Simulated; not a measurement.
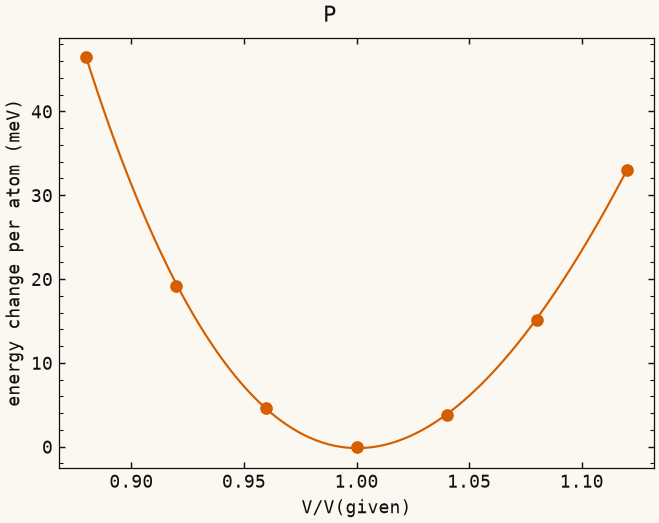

The plot gives the computed energy change per atom against V/V(given) for P, space group Fd-3m (No. 227).

Structure:
```
CELL_PARAMETERS angstrom
0.00000 2.76174 2.76174
2.76174 0.00000 2.76174
2.76174 2.76174 0.00000
ATOMIC_POSITIONS crystal
P 0.12500 0.12500 0.12500
P 0.87500 0.87500 0.87500
```

Calculation: plane-wave DFT, scalar-relativistic PAW made under PBE with cores redone for the functional, no dispersion; the given relaxed cell is scaled uniformly, energy at zero smearing counts from the unscaled cell, pressure at the given Fermi-Dirac smearing is positive in compression. Level: revPBE, no spin polarisation.

```tsv
setting	value
wave cutoff	420 eV
smearing width	0.1 eV
k mesh	11×11×11
```

V(given) is 21.06 Å³/atom.

From this curve and the settings, what does the calculation give for the pressure at the same points?

The pressure falls from 6.65 GPa at V/V(given) 0.88 to −4.00 GPa at 1.12, and changes sign near 1.00.

```tsv
V/V(given)	pressure (GPa)
0.88	6.65
0.92	4.01
0.96	1.87
1.00	0.08
1.04	-1.46
1.08	-2.81
1.12	-4.00
```

Time and hardware: 7 timed runs behind this (revPBE equation of state; inputs of 2 atoms) took 0.62 to 0.95 s of wall time each (median 0.65 s), on 2 threads (processor not recorded). The program was a development build.
